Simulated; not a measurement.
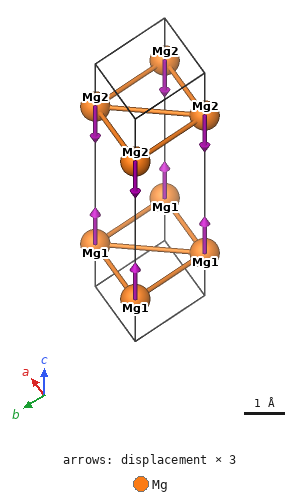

A relaxation of crystalline Mg (a generated structure, set up in P6/mmm) (coarse preliminary run). The starting structure is drawn; purple arrows show the displacements (the part carried along by the change of the cell is left out), 3 times their true length.

A ball-and-stick model of the cell of the calculation, seen from a free direction.

Theory: DFT PBE, scalar-relativistic, plane waves, PAW. Settings: plane-wave cutoff 420 eV; k-point mesh 6 × 6 × 4; occupations gaussian; smearing width 0.1 eV; no spin polarisation; cell and atoms relaxed; force threshold 0.04 eV/Å; at most 70 steps.

> What did the optimiser do to the structure, and how much energy did it gain?

The largest moves relative to the cell, 0.37 Å, are those of Mg1 and Mg2. Mg1 goes along +c. The volume changes by +12.6 %, with a = b 2.817 → 3.075 Å (+9.2 %), c 6.690 → 6.321 Å (−5.5 %). Among the contacts that change: Mg1–Mg2 4.139 → 3.164 Å, Mg1–Mg2 (another image) 2.552 → 3.157 Å, Mg1–Mg1 2.817 → 3.075 Å. The space group stays P6/mmm (No. 191). The energy falls by 0.847 eV per cell of the calculation in 3 accepted moves (4 points after the start). The largest force component goes from 1.8 to 0.005 eV/Å. Pressure: 11.84 GPa at the start and 0.02 GPa at the end. The SCF was repeated once at an unchanged geometry on a basis and grid sized afresh for the cell, which shifted the energy by 0.6 meV per cell of the calculation at most. Cost: 3.8 s on 1 thread of Arm Neoverse V2 (shared host), peak memory 0.28 GiB.

Limits of the set-up: the k-point mesh may be coarse for a cell with partly filled bands.
